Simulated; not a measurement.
## ScAlN2: one change and its effect

System: ScAlN2 (P3m1, 4 atoms in the cell).
Method of run A: DFT, r2SCAN, plane waves, PAW, no spin polarisation.

The structure was built on a prototype by a generator; it need not be a known phase. The geometry comes from this level: r2SCAN. Text and figures count atoms from 1; the logs count them from 0 in places.

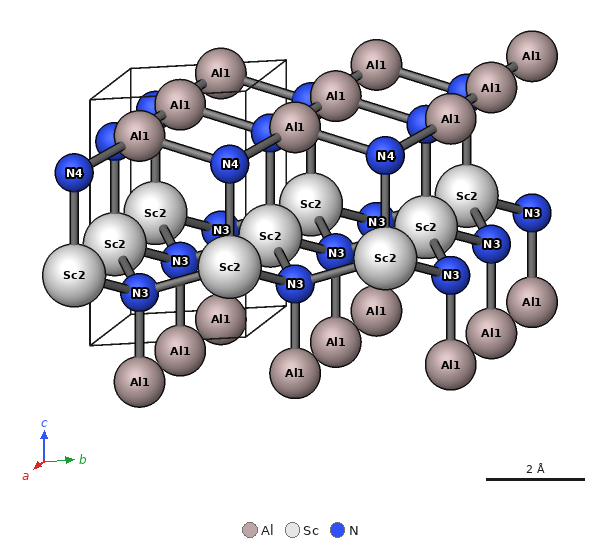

**Figure 1.** The structure as given in the input (ball-and-stick view of the cell of the calculation, repeated 3 × 3 × 1, seen slightly off an axis; atoms are numbered from 1 in the order of the input). An atom can appear more than once, as a periodic image. Near neighbours in the periodic cell (some may lie outside the picture): Al has 4 N at 1.88 to 1.98 Å; Sc has 4 N at 2.02 to 2.16 Å; N has 1 Al at 1.88 Å and 3 Sc at 2.02 Å; N has 3 Al at 1.98 Å and 1 Sc at 2.16 Å.

## Input, run A
```yaml
crystal:
  lattice:
    - [3.3222976074, 0.0, 0.0]
    - [-1.6611488037, 2.8771941269, 0.0]
    - [0.0, 0.0, 5.1666431235]
  atoms:
    - { symbol: Al, position: [0.3333333333, 0.6666666667, -0.0010057897] }
    - { symbol: Sc, position: [0.6666666667, 0.3333333333, 0.4856997081] }
    - { symbol: "N", position: [0.3333333333, 0.6666666667, 0.3620601101] }
    - { symbol: "N", position: [0.6666666667, 0.3333333333, 0.9032459716] }
kpoints:
  mp_grid: { grid: [6, 6, 4] }
hamiltonian:
  xc: r2scan
scf:
  occupations: { method: fixed }
  n_extra_bands: 5
output:
  forces: true
  stress: true
  eigenvalues: true
```

Command:
```bash
dft run input.yaml --threads 4 --pin off --max-ram 3686MiB --backend cpu --events-out ev --progress --plain --runs-dir out
```

Hardware: 4 threads of Arm Neoverse N1, 112 GiB of memory available, shared host.

## Output, shortened to warnings, some set-up lines, iterations and results (run A)
```
Basis set: ecut = 500 eV, 1243 PW (Γ), exchange–correlation on 100×100×160 points (64 copies of the dense FFT grid, shifted against one another)
Symmetry: 6 space group operations
k-points: 24 of 144 (time reversal used)
Initial density: superposition of atomic densities (neutral atoms: chi_scale 0, normalization atom), corrected by the library's trained network
[...]
SCF iter   1: F=—  HF=-3457.162332 eV  |F-HF|=—  |Δ(HF+E_count)|=         —  Δρ=1.33e-2  dr2=1.14e-1  dr2_τ=2.77e-1  ethr=1.77e-3  ⟨swp⟩=4.1  Hψ=1870  notcnv=0  defer=37
SCF iter   2: F=—  HF=-3457.267793 eV  |F-HF|=—  |Δ(HF+E_count)|=   1.05e-1  Δρ=9.93e-3  dr2=4.96e-2  dr2_τ=8.06e-3  ethr=4.75e-4  ⟨swp⟩=2.0  Hψ=935  notcnv=0  defer=48
SCF iter   3: F=—  HF=-3457.256893 eV  |F-HF|=—  |Δ(HF+E_count)|=   1.09e-2  Δρ=3.44e-3  dr2=3.42e-3  dr2_τ=2.78e-4  ethr=2.07e-4  ⟨swp⟩=2.0  Hψ=589  notcnv=0  defer=64
SCF iter   4: F=—  HF=-3457.256935 eV  |F-HF|=—  |Δ(HF+E_count)|=   4.13e-5  Δρ=1.29e-3  dr2=8.40e-4  dr2_τ=1.15e-4  ethr=1.42e-5  ⟨swp⟩=2.0  Hψ=591  notcnv=0  defer=69
SCF iter   5: F=—  HF=-3457.256785 eV  |F-HF|=—  |Δ(HF+E_count)|=   1.49e-4  Δρ=3.98e-4  dr2=9.01e-5  dr2_τ=1.65e-5  ethr=3.50e-6  ⟨swp⟩=2.0  Hψ=597  notcnv=0  defer=69
SCF iter   6: F=—  HF=-3457.256764 eV  |F-HF|=—  |Δ(HF+E_count)|=   2.18e-5  Δρ=9.22e-5  dr2=2.22e-6  dr2_τ=3.47e-7  ethr=3.75e-7  ⟨swp⟩=2.0  Hψ=567  notcnv=0  defer=24
SCF iter   7: F=—  HF=-3457.256764 eV  |F-HF|=—  |Δ(HF+E_count)|=   4.59e-7  Δρ=3.23e-5  dr2=2.04e-7  dr2_τ=3.65e-8  ethr=9.23e-9  ⟨swp⟩=2.0  Hψ=556  notcnv=0  defer=24
SCF iter   8: F=-3457.256764 eV  HF=-3457.256764 eV  |F-HF|=2.92e-9  |Δ(HF+E_count)|=   2.35e-7  Δρ=4.68e-6  dr2=3.77e-9  dr2_τ=1.09e-9  ethr=4.17e-10  ⟨swp⟩=8.8  Hψ=1925  …
SCF 1 converged in 8 iterations: F = -3457.256764 eV  dr2 = 3.77e-9
SCF converged after 8 iterations
Free energy (F): -3457.256764 eV
Harris-Foulkes:  -3457.256764 eV  (|F-HF|=2.92e-9)
Internal energy: -3457.256764 eV  (E = F + TS)
E sigma→0 (E₀):  -3457.256764 eV
Fermi energy:    7.621443 eV
--- Per-component energies (eV) ---
  E_band       = -147.854095
  E_kinetic    = 555.269015
  E_local      = -1395.091728  (includes V_loc(G=0)·N_el)
  E_nonlocal   = 178.592734
  E_hartree    = 502.123198
  E_xc         = -260.660273
  E_vxc        = -348.468048  (∫ρ·V_xc dr)
  E_paw        = -1694.415894  (= ΣΔE_a)
  E_vpaw       = -163.300919  (= ΣTr[D̂ρ^β])
  E_aug_tail   = 0.000043  (compensation charges beyond the density's cutoff)
  E_vtau       = 20.898786  (kinetic-family band-sum trace: ∫τ·v_τ [+ j·A + Jᵃ·Aᵃ] dr)
  E_ewald      = -1342.716130
  E_core_change = -0.357729  (= ΣΔE_core)
  E_smearing   = -0.000000  (= −TS)
  E_closure    = -0.000000  (closes the sum)
  Σ components = -3457.256764   (vs F -3457.256764, Δ=0.00e0)
--- Forces (eV/Å), atoms counted from 1 ---
  atom   1  Al     0.00000000    -0.00000000    -0.00051567
  atom   2  Sc     0.00000000     0.00000000     0.00405793
  atom   3  N      0.00000000    -0.00000000    -0.00339336
  atom   4  N      0.00000000     0.00000000    -0.00029569
  max |Σ_I F_I| component: 1.47e-4 eV/Å
--- Stress (GPa, compression-positive) ---
        0.013193       0.000000       0.000000
        0.000000       0.013193       0.000000
        0.000000       0.000000      -0.022821
  P = ⅓ Tr σ = 0.0012 GPa (0.012 kbar)
```

The input of run B differs as follows (lines with − go, lines with + come):
```diff
+  mixing: { preconditioner: resta }
```

Predict how the results change.

Both reach the same energy, so the change doesn't alter the result. The SCF takes 7 iterations against 8.

## Output, shortened to warnings, some set-up lines, iterations and results (run B)
```
Basis set: ecut = 500 eV, 1243 PW (Γ), exchange–correlation on 100×100×160 points (64 copies of the dense FFT grid, shifted against one another)
Symmetry: 6 space group operations
k-points: 24 of 144 (time reversal used)
Initial density: superposition of atomic densities (neutral atoms: chi_scale 0, normalization atom), corrected by the library's trained network
[...]
SCF iter   1: F=—  HF=-3457.162332 eV  |F-HF|=—  |Δ(HF+E_count)|=         —  Δρ=1.33e-2  dr2=1.14e-1  dr2_τ=2.77e-1  ethr=1.77e-3  ⟨swp⟩=4.1  Hψ=1870  notcnv=0  defer=37
SCF iter   2: F=—  HF=-3457.257484 eV  |F-HF|=—  |Δ(HF+E_count)|=   9.52e-2  Δρ=5.62e-3  dr2=9.61e-3  dr2_τ=2.44e-3  ethr=4.75e-4  ⟨swp⟩=2.0  Hψ=851  notcnv=0  defer=59
SCF iter   3: F=—  HF=-3457.256810 eV  |F-HF|=—  |Δ(HF+E_count)|=   6.74e-4  Δρ=2.58e-3  dr2=1.95e-3  dr2_τ=1.89e-4  ethr=4.01e-5  ⟨swp⟩=3.0  Hψ=699  notcnv=0  defer=69
SCF iter   4: F=—  HF=-3457.256774 eV  |F-HF|=—  |Δ(HF+E_count)|=   3.59e-5  Δρ=6.03e-4  dr2=1.98e-4  dr2_τ=4.52e-5  ethr=8.11e-6  ⟨swp⟩=2.8  Hψ=610  notcnv=0  defer=69
SCF iter   5: F=—  HF=-3457.256761 eV  |F-HF|=—  |Δ(HF+E_count)|=   1.32e-5  Δρ=1.80e-4  dr2=1.37e-5  dr2_τ=2.37e-6  ethr=8.27e-7  ⟨swp⟩=2.0  Hψ=548  notcnv=0  defer=56
SCF iter   6: F=—  HF=-3457.256764 eV  |F-HF|=—  |Δ(HF+E_count)|=   2.59e-6  Δρ=5.32e-5  dr2=1.47e-6  dr2_τ=1.29e-7  ethr=5.69e-8  ⟨swp⟩=2.3  Hψ=572  notcnv=0  defer=24
SCF iter   7: F=-3457.256764 eV  HF=-3457.256764 eV  |F-HF|=1.29e-8  |Δ(HF+E_count)|=   3.83e-7  Δρ=1.25e-5  dr2=9.40e-8  dr2_τ=3.09e-9  ethr=4.17e-10  ⟨swp⟩=7.9  Hψ=2214  …
SCF 1 converged in 7 iterations: F = -3457.256764 eV  dr2 = 9.40e-8
SCF converged after 7 iterations
Free energy (F): -3457.256764 eV
Harris-Foulkes:  -3457.256764 eV  (|F-HF|=1.29e-8)
Internal energy: -3457.256764 eV  (E = F + TS)
E sigma→0 (E₀):  -3457.256764 eV
Fermi energy:    7.621578 eV
--- Per-component energies (eV) ---
  E_band       = -147.851985
  E_kinetic    = 555.267785
  E_local      = -1395.088544  (includes V_loc(G=0)·N_el)
  E_nonlocal   = 178.592313
  E_hartree    = 502.121249
  E_xc         = -260.659979
  E_vxc        = -348.467547  (∫ρ·V_xc dr)
  E_paw        = -1694.415771  (= ΣΔE_a)
  E_vpaw       = -163.300963  (= ΣTr[D̂ρ^β])
  E_aug_tail   = 0.000043  (compensation charges beyond the density's cutoff)
  E_vtau       = 20.898714  (kinetic-family band-sum trace: ∫τ·v_τ [+ j·A + Jᵃ·Aᵃ] dr)
  E_ewald      = -1342.716130
  E_core_change = -0.357729  (= ΣΔE_core)
  E_smearing   = -0.000000  (= −TS)
  E_closure    = 0.000000  (closes the sum)
  Σ components = -3457.256764   (vs F -3457.256764, Δ=0.00e0)
--- Forces (eV/Å), atoms counted from 1 ---
  atom   1  Al     0.00000000    -0.00000000    -0.00053764
  atom   2  Sc    -0.00000000     0.00000000     0.00407978
  atom   3  N      0.00000000    -0.00000000    -0.00341901
  atom   4  N      0.00000000     0.00000000    -0.00031310
  max |Σ_I F_I| component: 1.90e-4 eV/Å
--- Stress (GPa, compression-positive) ---
        0.013208       0.000000      -0.000000
        0.000000       0.013208       0.000000
        0.000000       0.000000      -0.022843
  P = ⅓ Tr σ = 0.0012 GPa (0.012 kbar)
```

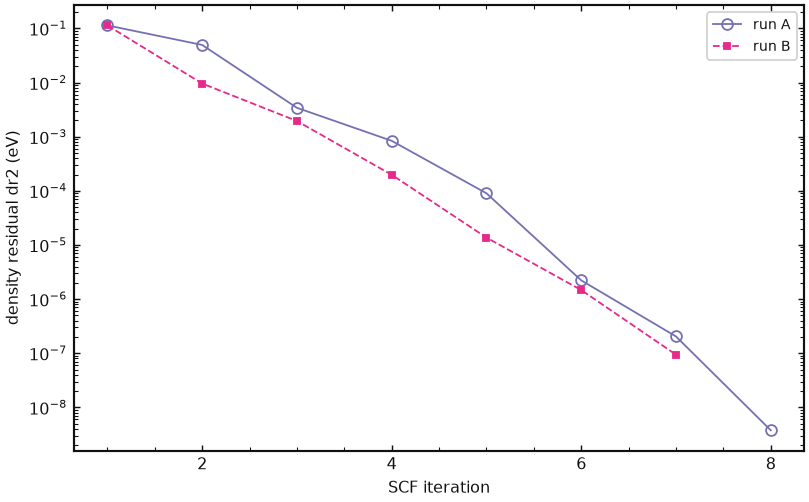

**Figure 2.** Convergence of the two runs: density residual dr2 against the SCF iteration. Run A takes 8 iterations in all, and run B takes 7.

## The two runs side by side

| quantity | run A | run B |
| --- | --- | --- |
| outcome | converged | converged |
| free energy per atom (eV) | −864.3142 | −864.3142 |
| gap on the mesh (eV) | 3.61 | 3.61 |
| pressure (GPa) | 0.00 | 0.00 |
| largest force (eV/Å) | 0.004 | 0.004 |
| SCF iterations | 8 | 7 |
| irreducible k-points | 24 | 24 |
| plane waves at Γ | 1243 | 1243 |
| wall time (shared host) | 2.9 s | 2.8 s |
